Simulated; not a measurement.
System: TaTi, space group I4_1/amd, 4 atoms in the cell.

```cif
data_structure
_symmetry_space_group_name_H-M 'I4_1/amd:1'
_symmetry_Int_Tables_number 141
_cell_length_a 4.6504
_cell_length_b 4.6504
_cell_length_c 6.5648
_cell_angle_alpha 90.000
_cell_angle_beta 90.000
_cell_angle_gamma 90.000
_cell_volume 141.97
loop_
_atom_site_label
_atom_site_type_symbol
_atom_site_symmetry_multiplicity
_atom_site_Wyckoff_symbol
_atom_site_fract_x
_atom_site_fract_y
_atom_site_fract_z
_atom_site_occupancy
Ti1 Ti 4 a 0.00000 0.50000 0.25000 1
Ta1 Ta 4 b 0.00000 0.00000 0.50000 1
```

Method: DFT r2SCAN, scalar-relativistic, plane waves, PAW, spin-polarised, 14×14×14 k mesh, 500 eV cutoff, Gaussian smearing of 0.1 eV.

What will the band structure and density of states look like? The path is Γ–X–P–N–Γ–M–S|S0–Γ|X–R|G–M.

A metal: 5 spin-up and 2 spin-down bands cross the Fermi level along this path. At N the nearest levels lie 0.65 eV below and 0.22 eV above the Fermi level. The density of states at the Fermi level is about 4.8 per eV and cell (mean within 0.25 eV), or 1.2 per atom. By projected weight, the states within 0.3 eV of the Fermi level are Ti 3d (45 %) and Ta 5d (45 %).

The run may have settled in a state above the lowest, so this need not be the ground state. The structure is an invented one, so it need not be a known or stable phase. Spin-orbit coupling is left out, which matters for Ta.

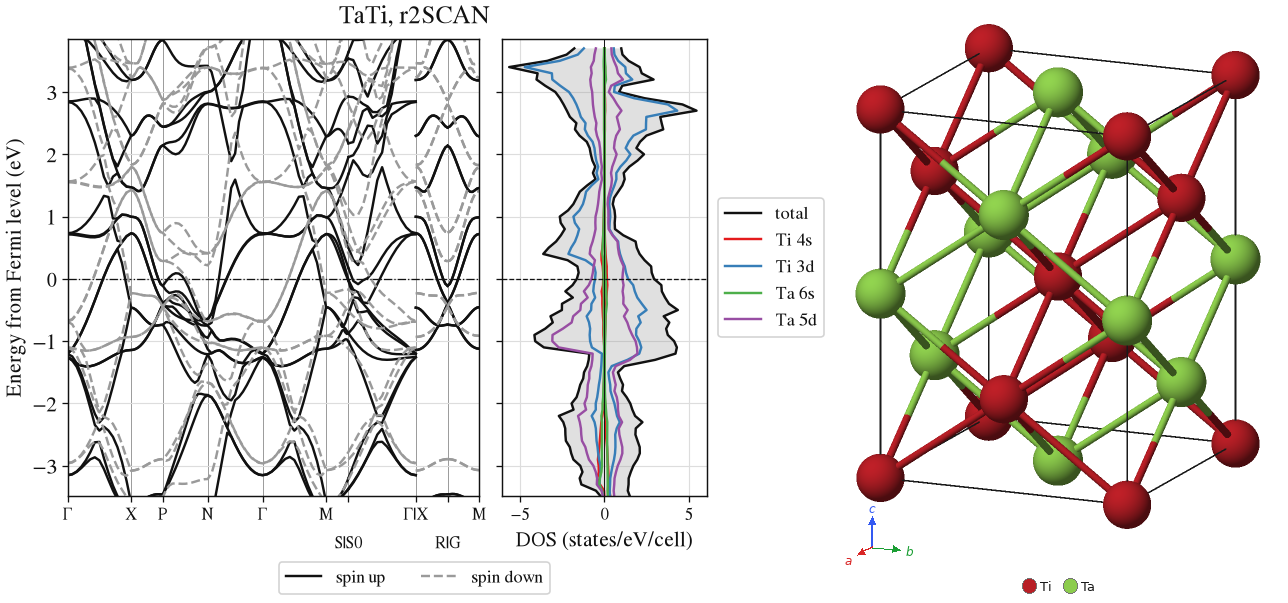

Band structure and density of states, beside the structure. Energies are counted from the Fermi level. The partial curves are projected on Löwdin-orthogonalised atomic shells. Spin-down states are drawn negative.

The r2SCAN single point behind this (4 atoms in its input) took 4.3 min (wall time) on one thread of Intel Xeon 6975P-C (Granite Rapids), with a peak memory of 1.5 GiB. Launch command: `dft run input.yaml --threads 1 --pin off --max-ram 2560MiB --backend cpu --events-out ev --progress --plain --runs-dir out`. The host was shared, so the time is rough. The program was a development build.
